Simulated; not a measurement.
## GePdS3: geometry relaxation (part 3 of 3)

GePdS3 (R3m, 5 atoms in the cell); DFT, PBEsol, plane waves, PAW, no spin polarisation; cutoff 420 eV, 6×6×6 k-mesh, Fermi–Dirac smearing of 0.03 eV. The structure was built on a prototype by a generator; it need not be a known phase.

Geometry of the input (Å; fractional positions):
```
1.8898  1.0911  9.2193
-1.8898  1.0911  9.2193
0.0000  -2.1822  9.2193
Pd 0.6033  0.6033  0.6033
Ge 0.3964  0.3964  0.3964
S  0.9982  0.9982  0.9982
S  0.7843  0.7843  0.7843
S  0.2180  0.2180  0.2180
```

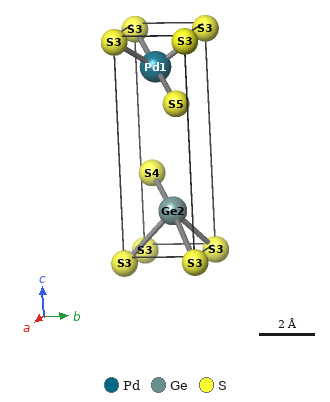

Fig. 1: The geometry at step 9 of the log (ball-and-stick view of the reduced cell, seen slightly off an axis; atoms are numbered from 1 in the order of the input).

### Trajectory as extended XYZ, continued
```
5
Lattice="1.7758 1.0253 8.4076 -1.7758 1.0253 8.4076 0.0000 -2.0505 8.4076" Properties=species:S:1:pos:R:3:forces:R:3 step=8 energy=-13816.38902 pressure_GPa=-0.01
Pd    0.0000    0.0000   15.3466    0.0000   0.0000  -0.0010
Ge    0.0000    0.0000    9.9684    0.0000   0.0000  -0.0020
S     0.0000    0.0000   25.0047    0.0000   0.0000  -0.0014
S     0.0000    0.0000   19.6409    0.0000   0.0000   0.0005
S     0.0000    0.0000    5.7079    0.0000   0.0000   0.0039
5
Lattice="1.7758 1.0253 8.4076 -1.7758 1.0253 8.4076 0.0000 -2.0505 8.4076" Properties=species:S:1:pos:R:3:forces:R:3 step=9 energy=-13816.38605 pressure_GPa=0.00
Pd    0.0000    0.0000   15.3466    0.0000   0.0000  -0.0010
Ge    0.0000    0.0000    9.9684    0.0000   0.0000  -0.0019
S     0.0000    0.0000   25.0047    0.0000   0.0000  -0.0011
S     0.0000    0.0000   19.6409    0.0000   0.0000   0.0006
S     0.0000    0.0000    5.7079    0.0000   0.0000   0.0035
```

### Results in brief

| quantity | value |
| --- | --- |
| outcome | converged |
| space group (tolerance 0.01 Å) | R3m (160) |
| electrons treated | 50 |
| free energy | −13816.3861 eV |
| Fermi energy | 9.806 eV |
| band gap | none (metallic) |
| pressure | 0.00 GPa |
| final volume | 91.84 Å³ |
| largest force (length of the vector) at the end | 0.003 eV/Å |
| final cell | a = 8.654 Å, b = 8.654 Å, c = 8.654 Å, α = 23.68°, β = 23.68°, γ = 23.68° |
| hardware | 2 threads of Intel Xeon @ 2.70GHz, 189 GiB of memory available, shared host |
| wall time | 76 s (CPU time 2.4 min) |
| peak memory | 0.46 GiB |
